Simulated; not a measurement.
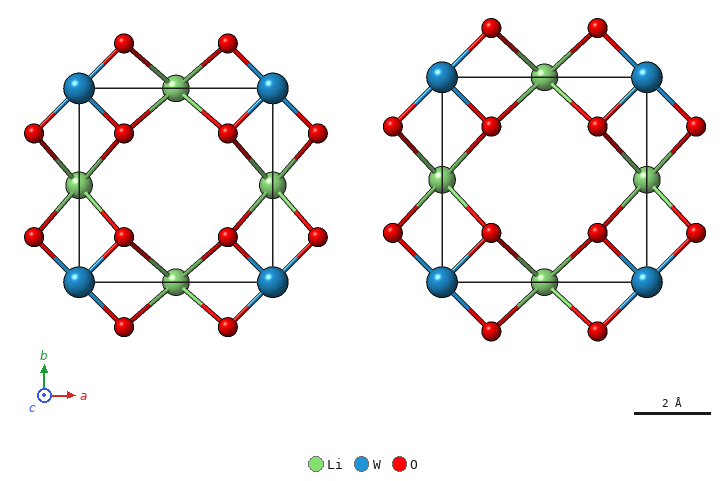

Two geometries of a crystal of Li$_{2}$WO$_{4}$ (built on the K2PdCl4-123 type type), drawn at one scale. One is the start of a relaxation, the other its converged end. The picture is a ball-and-stick view of the cell of the calculation, seen along the c axis.

Computed with DFT, PBEsol, plane waves, PAW. Set-up: plane-wave cutoff 420 eV; k-point mesh 4 × 4 × 8; occupations fermi dirac; smearing width 0.03 eV; no spin polarisation; cell and atoms relaxed; force threshold 0.01 eV/Å; at most 120 steps.

**Which of the two is the end point?**

The right one is the relaxed one. Over 9 accepted moves (12 points after the start) the energy falls by 2.804 eV per cell of the calculation. The largest force component goes from 6.9 to 0.0004 eV/Å. The pressure goes from 46.23 to 0.01 GPa. The SCF was repeated 3 times at an unchanged geometry on a basis and grid sized afresh for the cell, which shifted the energy by 46.9 meV per cell of the calculation at most. The largest moves relative to the cell, 0.063 Å, are those of O atoms. Li and W stay in place. The volume changes by +11.0 %, with a = b 5.127 → 5.421 Å (+5.7 %), c 2.976 → 2.955 Å (−0.7 %). Some distances before and after: O–W 1.684 → 1.843 Å, Li–O 2.349 → 2.421 Å, W–W 2.976 → 2.955 Å. Bond angles that change, for instance: Li–O–Li 101.0° → 104.7°, Li–O–Li 78.6° → 75.2°, Li–O–Li 173.7° → 176.5°. The space group stays P4/mmm (No. 123).

Time and hardware: the PBEsol relaxation behind this (7 atoms in its input) took 19 s (wall time) on 4 threads of Arm Neoverse V1, with a peak memory of 0.44 GiB. Launch command: `dft run input.yaml --threads 4 --pin off --max-ram 4608MiB --backend cpu --events-out ev --progress --plain --runs-dir out`. The host was shared, so the time is rough. The program was a development build.
